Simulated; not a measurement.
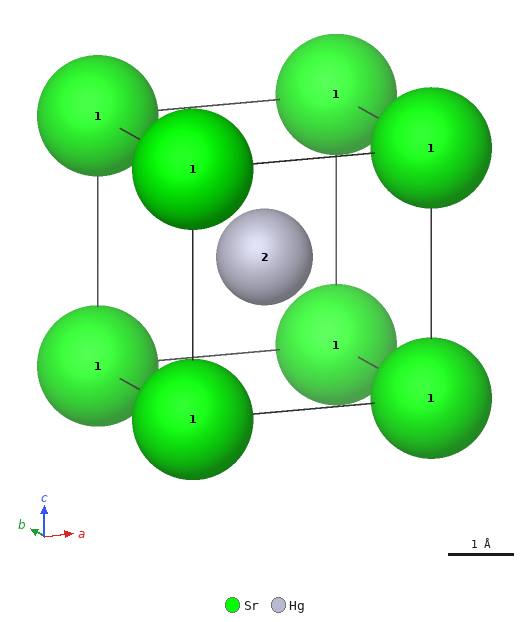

*The structure as given in the input (spheres-only view of the cell of the calculation, seen slightly off an axis; atoms are numbered from 1 in the order of the input).*

# Geometry relaxation, with input and output: SrHg

System: SrHg (Pm-3m, 2 atoms in the cell).
Method: DFT PBE, scalar-relativistic, plane waves, PAW, no spin polarisation.

The structure was built on a prototype by a generator; it need not be a known phase. Figures and captions count atoms from 1; the log counts them from 0 in places.

## The input
```yaml
crystal:
  lattice:
    - [3.9549998109, 0.0, 0.0]
    - [0.0, 3.9549998109, 0.0]
    - [0.0, 0.0, 3.9549998109]
  atoms:
    - { symbol: Sr, position: [0.0, 0.0, 0.0] }
    - { symbol: Hg, position: [0.5, 0.5, 0.5] }
basis:
  ecutwfc: 420
kpoints:
  mp_grid: { grid: [10, 10, 10] }
hamiltonian:
  xc: pbe
scf:
  occupations: { method: gaussian, width: 0.1 }
output:
  forces: true
  stress: true
  eigenvalues: true
  write_density: true
  write_potential: true
  elf: true
  volumetric_format: npy
relax:
  adjacent_minimum: "off"
  f_tol: 0.005
  max_steps: 80
  cell: { stress_tol: 0.05 }
```

Launch command:
```bash
dft run input.yaml --threads 2 --pin off --max-ram 5632MiB --backend cpu --events-out ev --progress --plain --runs-dir out
```

## Output
```
Engine: dft, aarch64-unknown-linux-gnu
Pseudopotentials: kind: paw
Pseudopotential: Sr, paw, valence charge 10, recommended cutoff 420 eV (normal), Sr.paw
Pseudopotential: Hg, paw, valence charge 20, recommended cutoff 420 eV (normal), Hg.paw
Functional definition: PBE
  parameter kappa = 0.804
  parameter beta = 0.06672455060314922
  exchange = pbe_x(kappa = kappa, mu = beta*pi^2/3)
  correlation = pbe_c(beta = beta)
Crystal: 2 atoms, lattice volume = 61.864 Å³
Basis set: ecut = 420 eV, 1213 PW (Γ), exchange–correlation on 54×54×54 points (8 copies of the dense FFT grid, shifted against one another)
Bands: 19, of which v1, the nominal top of the filled ones, is band 15 counted from 1 (14 counted from 0)
Symmetry: 48 space group operations
Space group: Pm-3m (ITA 221), of the structure as read, at distance tolerance 4.0e-5 Å
k-points: 56 of 1000
Non-local potential: Sr, projectors of the file, l = 0: 3, l = 1: 2, l = 2: 2
Non-local potential: Hg, projectors of the file, l = 0: 3, l = 1: 2, l = 2: 2, l = 3: 1
PAW form: soft (Blöchl's): semilocal exchange-correlation on the pseudo side does not see the compensation charge
PAW one-centre angular grid: Sr, 110 points (default); XC on 64 Gauss nodes
PAW one-centre angular grid: Hg, 590 points (default); XC on 64 Gauss nodes
Initial density: superposition of atomic densities (neutral atoms: chi_scale 0, normalization atom), corrected by the library's trained network
Initial wavefunctions: pseudopotential atomic-orbital guess
Functional: x = pbe(κ = 0.804, μ = 0.2195149727645171), c = pbe(β = 0.06672455060314922)
SCF iter   1: F=—  HF=-17358.751509 eV  |F-HF|=—  |Δ(HF+E_count)|=         —  Δρ=9.03e-4  dr2=9.43e-4  ethr=1.77e-3  ⟨swp⟩=6.2  Hψ=5589  notcnv=0
preconditioner: auto → Kerker (q_TF=auto, 2.418 Å⁻¹)  [metal: Δε(μ)=0.041 eV  Ē_g=12.057 eV  σ=0.100 eV  W_gap=0.22  n_scr=18 (ndim 8)  ℏωp=21.1 eV  f_vac=0.000  D(μ)=1.04/eV (n_scr^D=6)]
SCF iter   2: F=—  HF=-17358.754072 eV  |F-HF|=—  |Δ(HF+E_count)|=   2.56e-3  Δρ=4.86e-4  dr2=1.97e-4  ethr=3.14e-6  ⟨swp⟩=3.0  Hψ=2754  notcnv=0
SCF iter   3: F=—  HF=-17358.754156 eV  |F-HF|=—  |Δ(HF+E_count)|=   8.45e-5  Δρ=2.41e-4  dr2=7.26e-5  ethr=6.56e-7  ⟨swp⟩=2.7  Hψ=1719  notcnv=0
SCF iter   4: F=—  HF=-17358.754155 eV  |F-HF|=—  |Δ(HF+E_count)|=   7.21e-7  Δρ=1.04e-4  dr2=1.27e-5  ethr=2.42e-7  ⟨swp⟩=2.0  Hψ=1167  notcnv=0
SCF iter   5: F=—  HF=-17358.754154 eV  |F-HF|=—  |Δ(HF+E_count)|=   1.76e-6  Δρ=3.25e-5  dr2=1.02e-6  ethr=4.22e-8  ⟨swp⟩=2.2  Hψ=1293  notcnv=0
SCF iter   6: F=-17358.754154 eV  HF=-17358.754154 eV  |F-HF|=3.48e-8  |Δ(HF+E_count)|=   3.36e-8  Δρ=6.01e-6  dr2=5.44e-8  ethr=3.33e-10  ⟨swp⟩=9.8  Hψ=8574  notcnv=0
SCF 1 converged in 6 iterations: F = -17358.754154 eV  dr2 = 5.44e-8
  greatest PAW one-centre occupation: 1.000 electrons in one spin orbital (limit 2), on the Hg atom at site 1 (counted from 0), in its partial waves of l = 0
relax step   1: F+E_penalty+E_count = -17358.75415366 eV  Δ(F+E_penalty+E_count) = +0.000e0 eV  max|allowed force component| = 6.323e-30 eV/Å  Δτ_max = 0.0000 Å  P = +1.451 GPa  Ω = 61.864 Å³  (6 SCF iters, dr2 threshold 1.00e-7 eV, accepted)
Crystal: 2 atoms, lattice volume = 64.087 Å³
Basis set: ecut = 420 eV, 1237 PW (Γ), exchange–correlation on 54×54×54 points (8 copies of the dense FFT grid, shifted against one another)
Initial density: handed on by an earlier stage of this run
Initial wavefunctions: those handed on with the density
iter 1 solved again at ethr=2.88e-5 eV; its pass at ethr=3.10e-3 eV (dr2=8.64e-3 eV) is discarded
SCF iter   1: F=—  HF=-17358.769422 eV  |F-HF|=—  |Δ(HF+E_count)|=         —  Δρ=2.52e-3  dr2=9.62e-3  ethr=2.88e-5  ⟨swp⟩=1.7  Hψ=6056  notcnv=0
preconditioner: auto → Kerker (q_TF=auto, 2.404 Å⁻¹)  [metal: Δε(μ)=0.062 eV  Ē_g=12.037 eV  σ=0.100 eV  W_gap=0.34  n_scr=18 (ndim 8)  ℏωp=20.7 eV  f_vac=0.000  D(μ)=1.02/eV (n_scr^D=6)]
SCF iter   2: F=—  HF=-17358.767082 eV  |F-HF|=—  |Δ(HF+E_count)|=   2.34e-3  Δρ=1.28e-3  dr2=2.98e-3  ethr=2.88e-5  ⟨swp⟩=2.5  Hψ=1448  notcnv=0
SCF iter   3: F=—  HF=-17358.766050 eV  |F-HF|=—  |Δ(HF+E_count)|=   1.03e-3  Δρ=4.64e-4  dr2=3.34e-4  ethr=9.93e-6  ⟨swp⟩=2.0  Hψ=1407  notcnv=0
SCF iter   4: F=—  HF=-17358.765928 eV  |F-HF|=—  |Δ(HF+E_count)|=   1.23e-4  Δρ=1.20e-4  dr2=1.43e-5  ethr=1.11e-6  ⟨swp⟩=2.8  Hψ=1608  notcnv=0
SCF iter   5: F=—  HF=-17358.765927 eV  |F-HF|=—  |Δ(HF+E_count)|=   2.47e-7  Δρ=3.73e-5  dr2=9.72e-7  ethr=4.78e-8  ⟨swp⟩=2.3  Hψ=1531  notcnv=0
SCF iter   6: F=-17358.765927 eV  HF=-17358.765927 eV  |F-HF|=4.04e-9  |Δ(HF+E_count)|=   9.66e-8  Δρ=9.21e-6  dr2=6.34e-8  ethr=6.67e-10  ⟨swp⟩=12.2  Hψ=8706  notcnv=0
SCF 2 converged in 6 iterations: F = -17358.765927 eV  dr2 = 6.34e-8
relax step   2: F+E_penalty+E_count = -17358.76592737 eV  Δ(F+E_penalty+E_count) = -1.177e-2 eV  max|allowed force component| = 6.344e-30 eV/Å  Δτ_max = 0.0000 Å  P = +0.328 GPa  Ω = 64.087 Å³  energy of the carried Pulay correction = -3.201e-4 eV  (6 SCF iters, dr2 threshold 2.00e-7 eV, accepted)
Crystal: 2 atoms, lattice volume = 64.767 Å³
Basis set: ecut = 420 eV, 1309 PW (Γ), exchange–correlation on 54×54×54 points (8 copies of the dense FFT grid, shifted against one another)
iter 1 solved again at ethr=1.78e-6 eV; its pass at ethr=3.10e-3 eV (dr2=5.33e-4 eV) is discarded
SCF iter   1: F=—  HF=-17358.766866 eV  |F-HF|=—  |Δ(HF+E_count)|=         —  Δρ=7.44e-4  dr2=8.45e-4  ethr=1.78e-6  ⟨swp⟩=2.1  Hψ=5990  notcnv=0
eigensolver tolerance schedule calibrated: the retry pair's looser diagonalisation under-reported the residual by θ = 0.37 (0.11/decade); ethr = c·dr2/N_el runs at the constant in force after the calibration composes with the one it found (an armed cap, an earlier calibration), c = 7.7e-2
preconditioner: auto → Kerker (q_TF=auto, 2.400 Å⁻¹)  [metal: Δε(μ)=0.063 eV  Ē_g=11.971 eV  σ=0.100 eV  W_gap=0.34  n_scr=18 (ndim 8)  ℏωp=20.6 eV  f_vac=0.000  D(μ)=1.02/eV (n_scr^D=6)]
SCF iter   2: F=—  HF=-17358.766666 eV  |F-HF|=—  |Δ(HF+E_count)|=   2.00e-4  Δρ=3.69e-4  dr2=2.53e-4  ethr=1.78e-6  ⟨swp⟩=2.0  Hψ=1427  notcnv=0
SCF iter   3: F=—  HF=-17358.766575 eV  |F-HF|=—  |Δ(HF+E_count)|=   9.09e-5  Δρ=1.37e-4  dr2=3.18e-5  ethr=6.51e-7  ⟨swp⟩=2.0  Hψ=1431  notcnv=0
SCF iter   4: F=—  HF=-17358.766574 eV  |F-HF|=—  |Δ(HF+E_count)|=   1.27e-6  Δρ=3.84e-5  dr2=1.45e-6  ethr=8.18e-8  ⟨swp⟩=2.1  Hψ=1465  notcnv=0
SCF iter   5: F=-17358.766574 eV  HF=-17358.766574 eV  |F-HF|=3.60e-8  |Δ(HF+E_count)|=   2.44e-7  Δρ=1.32e-5  dr2=1.19e-7  ethr=5.14e-10  ⟨swp⟩=11.4  Hψ=8507  notcnv=0
SCF 3 converged in 5 iterations: F = -17358.766574 eV  dr2 = 1.19e-7
relax step   3: F+E_penalty+E_count = -17358.76657366 eV  Δ(F+E_penalty+E_count) = -6.463e-4 eV  max|allowed force component| = 2.202e-29 eV/Å  Δτ_max = 0.0000 Å  P = +0.024 GPa  Ω = 64.767 Å³  energy of the carried Pulay correction = -4.158e-4 eV  (5 SCF iters, dr2 threshold 2.00e-7 eV, accepted)
Initial wavefunctions: pseudopotential atomic-orbital guess (no wavefunctions were taken with the density)
iter 1 solved again at ethr=3.80e-7 eV; its pass at ethr=3.10e-3 eV (dr2=1.14e-4 eV) is discarded
SCF iter   1: F=—  HF=-17358.766557 eV  |F-HF|=—  |Δ(HF+E_count)|=         —  Δρ=2.57e-4  dr2=1.43e-6  ethr=3.80e-7  ⟨swp⟩=4.1  Hψ=8780  notcnv=0
preconditioner: auto → Kerker (q_TF=auto, 2.400 Å⁻¹)  [metal: Δε(μ)=0.063 eV  Ē_g=11.953 eV  σ=0.100 eV  W_gap=0.34  n_scr=18 (ndim 8)  ℏωp=20.6 eV  f_vac=0.000  D(μ)=1.02/eV (n_scr^D=6)]
SCF iter   2: F=—  HF=-17358.766866 eV  |F-HF|=—  |Δ(HF+E_count)|=   3.09e-4  Δρ=1.31e-4  dr2=3.99e-7  ethr=4.75e-9  ⟨swp⟩=2.5  Hψ=1754  notcnv=0
SCF iter   3: F=—  HF=-17358.766974 eV  |F-HF|=—  |Δ(HF+E_count)|=   1.08e-4  Δρ=3.28e-6  dr2=9.06e-9  ethr=1.33e-9  ⟨swp⟩=3.0  Hψ=1893  notcnv=0
SCF iter   4: F=—  HF=-17358.766974 eV  |F-HF|=—  |Δ(HF+E_count)|=   1.63e-9  Δρ=1.82e-6  dr2=3.06e-9  ethr=3.02e-11  ⟨swp⟩=1.3  Hψ=1098  notcnv=0
SCF iter   5: F=—  HF=-17358.766974 eV  |F-HF|=—  |Δ(HF+E_count)|=   7.36e-9  Δρ=2.75e-7  dr2=2.75e-11  ethr=1.02e-11  ⟨swp⟩=2.4  Hψ=1570  notcnv=0
SCF iter   6: F=-17358.766974 eV  HF=-17358.766974 eV  |F-HF|=3.64e-12  |Δ(HF+E_count)|=  1.96e-10  Δρ=4.51e-8  dr2=7.17e-13  ethr=1.00e-12  ⟨swp⟩=7.9  Hψ=5783  notcnv=0
SCF 4 converged in 6 iterations: F = -17358.766974 eV  dr2 = 7.17e-13
relax step   4: F+E_penalty+E_count = -17358.76697408 eV  Δ(F+E_penalty+E_count) = -4.004e-4 eV  max|allowed force component| = 8.415e-30 eV/Å  Δτ_max = 0.0000 Å  P = +0.022 GPa  Ω = 64.767 Å³  stress off target by 2.21e-2 GPa  SCF on the basis re-selected at this cell (its energy is not comparable with the rows above)  (6 SCF iters)
```

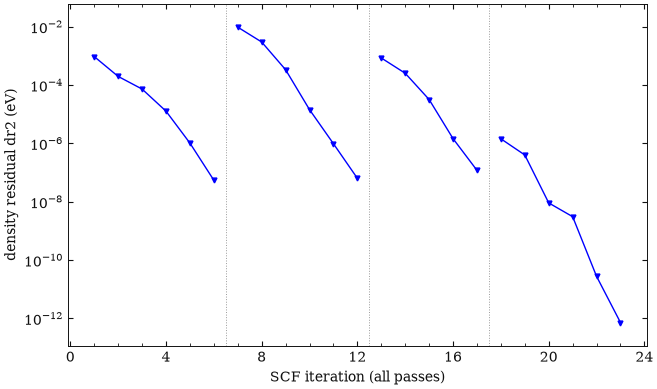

*Convergence of the self-consistent field: density residual dr2 against the SCF iteration. The dotted lines part the SCF passes of the relaxation: geometry steps, rejected trials and re-solves on a re-selected basis.*

The passes take 6, 6, 5 and 6 iterations.

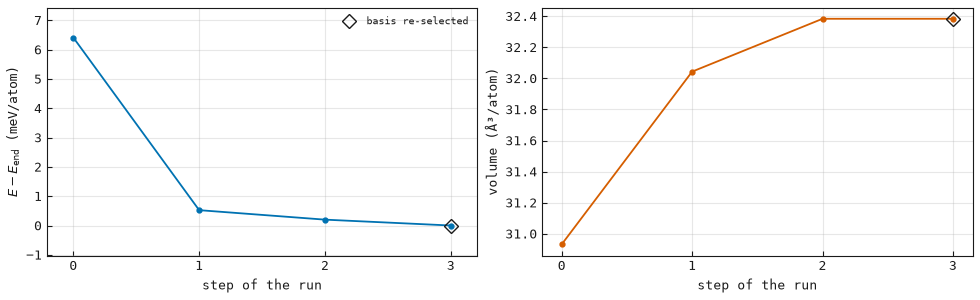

*Progress of the relaxation, step by step (the first geometry is step 0 here and step 1 in the log).*

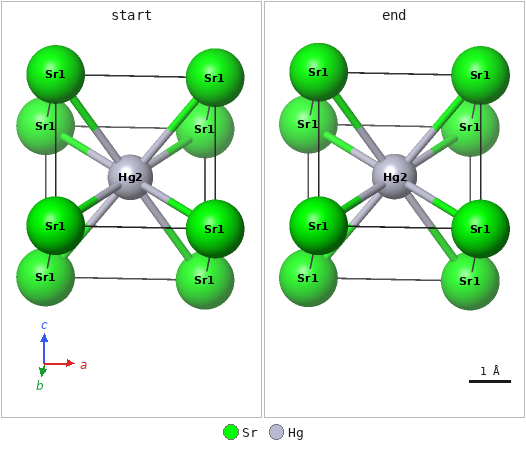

*Before (left) and after (right) the relaxation, at one scale (ball-and-stick view of the cell of the calculation, seen at an oblique angle).*

Over 2 geometry steps the energy falls by 6.2 meV per atom. All forces vanish by symmetry, so only the cell relaxes. The pressure goes from 1.45 to 0.02 GPa. The atoms keep their places relative to the cell (all moves are under 0.005 Å). Cell: a = b = c 3.955 → 4.016 Å (+1.5 %). Volume +4.7 %. Among the contacts that change: Sr1–Hg2 3.425 → 3.478 Å. The space group stays Pm-3m (No. 221). A last SCF at the same geometry on a re-selected plane-wave basis shifts the energy by −0.2 meV per atom. (Atoms are counted from 1 in the order of the input.)

```
basis re-selected at this cell: Δ(F+E_penalty+E_count) = -4.004e-4 eV, ΔP = -0.002 GPa vs the last step (what re-selecting the basis moved, of the pressure what is left beyond the Pulay correction that the steps carried, after the strain that the cell walked since its last selection, with what the two solves' SCF thresholds leave and, on support functions, any second-order correction that the steps lacked; it is no measure of the basis error at this ecutwfc). This SCF's stress stands 2.21e-2 GPa from its target on what of the cell is left free (relax.cell.stress_tol is 5.00e-2 GPa) and its largest allowed force component is 8.41e-30 eV/Å (relax.f_tol is 5.00e-3 eV/Å): within both
SCF converged after 6 iterations
Free energy (F): -17358.766974 eV
Harris-Foulkes:  -17358.766974 eV  (|F-HF|=3.64e-12)
Internal energy: -17358.761883 eV  (E = F + TS)
E sigma→0 (E₀):  -17358.764429 eV
Entropy (-TS):   -0.005091 eV (-2.546 meV/atom)
Fermi energy:    9.966597 eV
--- Per-component energies (eV) ---
  E_band       = -573.659092
  E_kinetic    = 848.076408
  E_local      = -3869.372094  (includes V_loc(G=0)·N_el)
  E_nonlocal   = 272.875619
  E_hartree    = 1540.569701
  E_xc         = -393.937405
  E_vxc        = -424.556823  (∫ρ·V_xc dr)
  E_paw        = -12638.493943  (= ΣΔE_a)
  E_vpaw       = -481.822550  (= ΣTr[D̂ρ^β])
  E_aug_tail   = 0.000930  (compensation charges beyond the density's cutoff)
  E_ewald      = -3118.481098
  E_smearing   = -0.005091  (= −TS)
  E_closure    = 0.000000  (closes the sum)
  Σ components = -17358.766974   (vs F -17358.766974, Δ=0.00e0)
--- Forces (eV/Å), atoms counted from 1 ---
  atom   1  Sr     0.00000000     0.00000000     0.00000000
  atom   2  Hg     0.00000000    -0.00000000    -0.00000000
  max |Σ_I F_I| component: 1.68e-29 eV/Å
--- Stress (GPa, compression-positive) ---
        0.022095       0.000000      -0.000000
        0.000000       0.022095       0.000000
       -0.000000       0.000000       0.022095
  P = ⅓ Tr σ = 0.0221 GPa (0.221 kbar)
--- Band table (eV; the first three rows and the last of 56) ---
  k-point 0: bands = ["-105.2269", "-53.6449", "-53.6449", "-53.6449", "-25.9404", "-7.8756", "-7.8756", "-7.8756", "2.7196", "2.7196", "3.0141", "3.0141", "3.0141", "3.3363", "11.5522", "11.5522", "13.9430", "13.9430", "13.9430"]
  k-point 1: bands = ["-105.2269", "-53.6449", "-53.6449", "-53.6449", "-25.9393", "-7.8977", "-7.8741", "-7.8741", "2.7252", "2.7471", "3.0081", "3.0081", "3.0164", "3.4496", "11.3311", "11.5611", "13.4920", "13.5938", "13.5938"]
  k-point 2: bands = ["-105.2269", "-53.6451", "-53.6448", "-53.6448", "-25.9364", "-7.9548", "-7.8702", "-7.8702", "2.7398", "2.8143", "2.9924", "2.9924", "3.0225", "3.7857", "10.4382", "11.5851", "13.0407", "13.0407", "13.4878"]
  k-point 55: bands = ["-105.2269", "-53.6454", "-53.6454", "-53.6454", "-25.9071", "-8.0366", "-8.0366", "-8.0366", "2.8521", "2.8521", "2.8521", "3.2354", "3.2354", "7.4547", "9.1874", "9.1874", "9.1874", "14.9922", "14.9922"]
--- Relaxed structure (3 steps of the walk, 3 accepted, 1 SCFs on fresh bases) ---
  F+E_penalty+E_count = -17358.76697408 eV   max|allowed force component| = 8.415e-30 eV/Å   (the final SCF, on the basis selected at the relaxed cell)
  cell:  # Å, volume = 64.7667 Å³
    - [4.015909602731048, -5.256183806556831e-34, 1.925929944387236e-34]
    - [-3.972230510298674e-34, 4.015909602731048, -2.5679065925163143e-34]
    - [0.0, -2.5679065925163143e-34, 4.015909602731048]
  atoms:
    - { symbol: Sr, position: [-1.2174020458148652e-35, -5.072508523987169e-37, -1.0145017048417229e-36] }
    - { symbol: Hg, position: [0.5, 0.5, 0.5] }
```

## Trajectory as extended XYZ (Å, eV, eV/Å), 4 frames, from step=1 to step=4
```
2
Lattice="3.9550 0.0000 0.0000 0.0000 3.9550 0.0000 0.0000 0.0000 3.9550" Properties=species:S:1:pos:R:3:forces:R:3 step=1 energy=-17358.75415 pressure_GPa=1.45
Sr    0.0000    0.0000    0.0000    0.0000   0.0000   0.0000
Hg    1.9775    1.9775    1.9775    0.0000   0.0000   0.0000
2
Lattice="4.0018 0.0000 0.0000 0.0000 4.0018 0.0000 0.0000 0.0000 4.0018" Properties=species:S:1:pos:R:3:forces:R:3 step=2 energy=-17358.76593 pressure_GPa=0.33
Sr    0.0000    0.0000    0.0000    0.0000   0.0000   0.0000
Hg    2.0009    2.0009    2.0009    0.0000   0.0000   0.0000
2
Lattice="4.0159 0.0000 0.0000 0.0000 4.0159 0.0000 0.0000 0.0000 4.0159" Properties=species:S:1:pos:R:3:forces:R:3 step=3 energy=-17358.76657 pressure_GPa=0.02
Sr    0.0000    0.0000    0.0000    0.0000   0.0000   0.0000
Hg    2.0080    2.0080    2.0080    0.0000   0.0000   0.0000
2
Lattice="4.0159 0.0000 0.0000 0.0000 4.0159 0.0000 0.0000 0.0000 4.0159" Properties=species:S:1:pos:R:3:forces:R:3 step=4 energy=-17358.76697 pressure_GPa=0.02
Sr    0.0000    0.0000    0.0000    0.0000   0.0000   0.0000
Hg    2.0080    2.0080    2.0080    0.0000   0.0000   0.0000
```

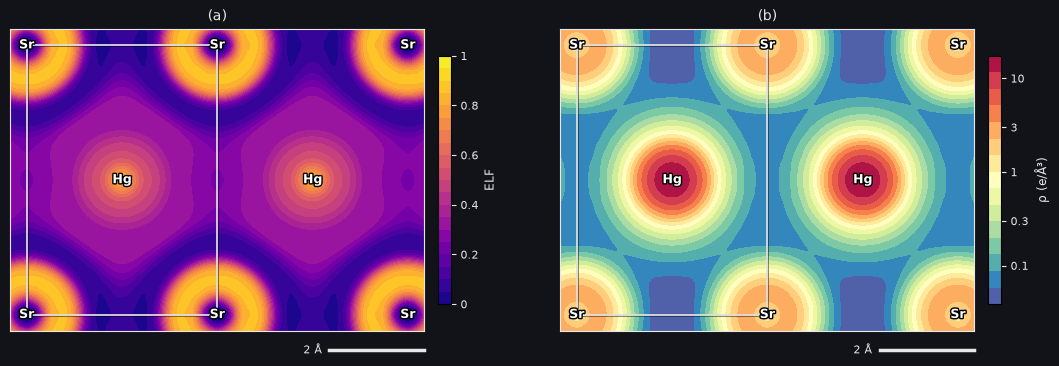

*(a) electron localisation function; (b) valence pseudo-density on the (011̄) plane of the conventional cell.*

The plane passes through Sr and Hg nuclei. Sr–Hg (3.48 Å): ρ at the midpoint is about 0.1 e/Å³; the ELF is about 0.15 at the midpoint; no shared electron pair. Away from the nuclei the density in this plane falls to 0.04 e/Å³ at its lowest. The strong features right at Sr and Hg lie inside the PAW spheres (semicore, d or f shells) and say nothing about bonding. In a PAW calculation such maps are meaningful between the atoms, not at the nuclei.

## Key numbers

| quantity | value |
| --- | --- |
| outcome | converged |
| space group (tolerance 0.01 Å) | Pm-3m (221) |
| electrons treated | 30 |
| free energy | −17358.7670 eV |
| Fermi energy | 9.967 eV |
| gap on the k-point mesh | none (metallic) |
| pressure | 0.02 GPa |
| final volume | 64.77 Å³ |
| largest force (length of the vector) at the end | under 0.001 eV/Å |
| final cell | a = 4.016 Å, b = 4.016 Å, c = 4.016 Å, α = 90.00°, β = 90.00°, γ = 90.00° |
| hardware | 2 threads of Arm Neoverse V1, 24 GiB of memory available, shared host |
| wall time | 9.7 s (CPU time 19 s) |
| peak memory | 0.37 GiB |

## Notes

Spin–orbit coupling is left out, which matters for Hg.
